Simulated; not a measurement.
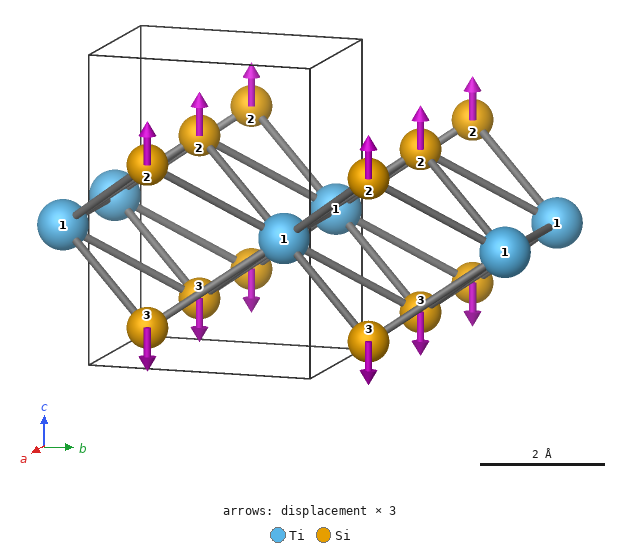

A relaxation of a crystal of TiSi2 (a generated structure, set up in Pmmm). The starting structure is drawn; purple arrows show the displacements (the part carried along by the change of the cell is left out), 3 times their true length.

The picture is a ball-and-stick view of the cell of the calculation, repeated 2 × 2 × 1 with one cell outlined, seen slightly off an axis.

Method: DFT PBE, scalar-relativistic, plane waves, PAW.

The input:
```yaml
crystal:
  lattice:
    - [2.6693098827, 0.0, 0.0]
    - [0.0, 3.7688005113, 0.0]
    - [0.0, 0.0, 5.1077081901]
  atoms:
    - { symbol: Ti, position: [0.5, 0.0, 0.5] }
    - { symbol: Si, position: [0.0, 0.5, 0.7627406302] }
    - { symbol: Si, position: [0.0, 0.5, 0.2372593698] }
basis:
  ecutwfc: 420
kpoints:
  mp_grid: { grid: [18, 12, 10] }
hamiltonian:
  xc: pbe
scf:
  occupations: { method: gaussian, width: 0.1 }
output:
  forces: true
  stress: true
  eigenvalues: true
  write_density: true
  write_potential: true
  elf: true
  volumetric_format: npy
relax:
  adjacent_minimum: "off"
  f_tol: 0.01
  max_steps: 80
  cell: { stress_tol: 0.05 }
```

Command:
```bash
dft run input.yaml --threads 1 --pin off --max-ram 2560MiB --backend cpu --events-out ev --progress --plain --runs-dir out
```

Question: What happened in the run?

Answer: The largest moves relative to the cell, 0.24 Å, are those of Si2 and Si3. Si3 goes along −c. Ti stays in place. The volume changes by −10.8 %, with a 2.669 → 2.764 Å (+3.5 %), b 3.769 → 2.773 Å (−26.4 %), c 5.108 → 5.982 Å (+17.1 %). Some distances before and after: Ti1–Ti1 3.769 → 2.773 Å, Si2–Si2 3.769 → 2.773 Å, Si2–Si3 2.684 → 3.625 Å, Ti1–Ti1 (another image) 2.669 → 2.764 Å. Bond angles that change, for instance: Ti1–Si3–Ti1 89.7° → 62.6°, Ti1–Si3–Ti1 119.7° → 94.4°, Ti1–Si3–Si2 120.2° → 132.8°. The space group (tolerance 0.01 Å) goes from Pmmm (No. 47) to P4/mmm (No. 123). After 11 accepted moves (14 points after the start) the energy has fallen by 137 meV per atom. Largest force component: 0.021 eV/Å at the start, 0.00022 eV/Å at the end. Pressure: 0.06 GPa at the start and 0.00 GPa at the end. The line search rejected the trial step at point 7 of the run, counted from 0. At 2 points the geometry stayed and the basis and grid were re-selected for the new cell (energy shift of 3.4 meV per atom at most each time).

Time and hardware: a run of the PBE cell relaxation behind this (3 atoms in its input) took 4.1 min on one thread of Arm Neoverse V2, with a peak memory of 0.57 GiB. The host was shared, and the program was a development build.
